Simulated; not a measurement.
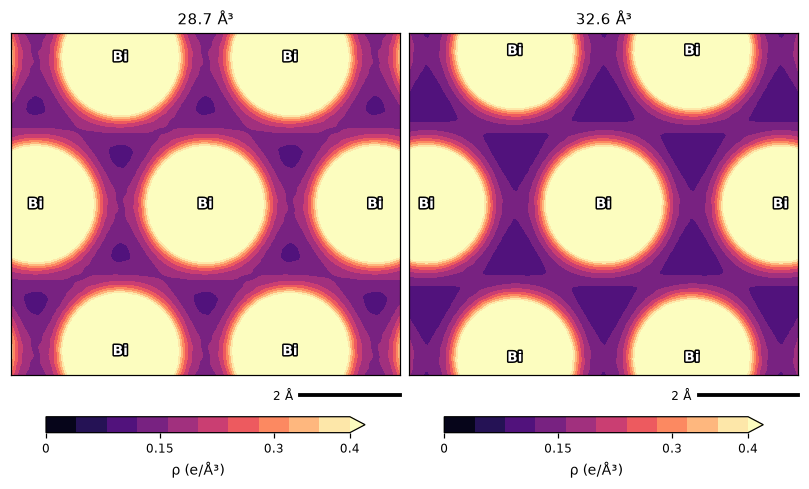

Bi. The valence charge density (pseudo) of cells scaled evenly to different volumes (given per atom above each panel), on the (001) plane of each (indices in the axes of the cell below), at one length scale and on one colour scale.

A generated structure, not necessarily the stable one.

All numbers below come from DFT, RPBE, plane waves (420 eV) with PAW, scalar-relativistic.

The largest cell:

```yaml
crystal:
  lattice:
    - [3.55573, 0.00000, 0.00000]
    - [-1.77786, 3.07935, 0.00000]
    - [0.00000, 0.00000, 11.91086]
  atoms:
    - { symbol: Bi, position: [0.00000, 0.00000, 0.00000] }
    - { symbol: Bi, position: [0.00000, 0.00000, 0.50000] }
    - { symbol: Bi, position: [0.33333, 0.66667, 0.25000] }
    - { symbol: Bi, position: [0.66667, 0.33333, 0.75000] }
```

| volume (Å³/atom) | Bi–Bi contact in the plane (Å) | ρ at its midpoint (e/Å³) | pressure (GPa) | 
| --- | --- | --- | --- |
| 28.69 | 3.407 | 0.153 | 8.0 | 
| 31.30 | 3.508 | ? | ? | 
| 32.60 | 3.556 | 0.122 | −0.1 | 

Q: Estimate the missing row, and compare with the calculation.

A: Over the known rows ln ρ falls by 1.52 per Å of Bi–Bi distance (the line through the two), which gives 0.131 e/Å³ at 3.508 Å; the calculation gives 0.131 e/Å³. For the pressure, a straight line in volume between the neighbouring rows gives 2.6 GPa; the calculation gives 2.0, lower because pressure rises ever faster on compression.

Cost: 3 timed runs behind this (RPBE equation of state; inputs of 4 atoms) took 4.4 to 5.2 s of wall time each, on 2 threads (processor not recorded). The program was a development build.
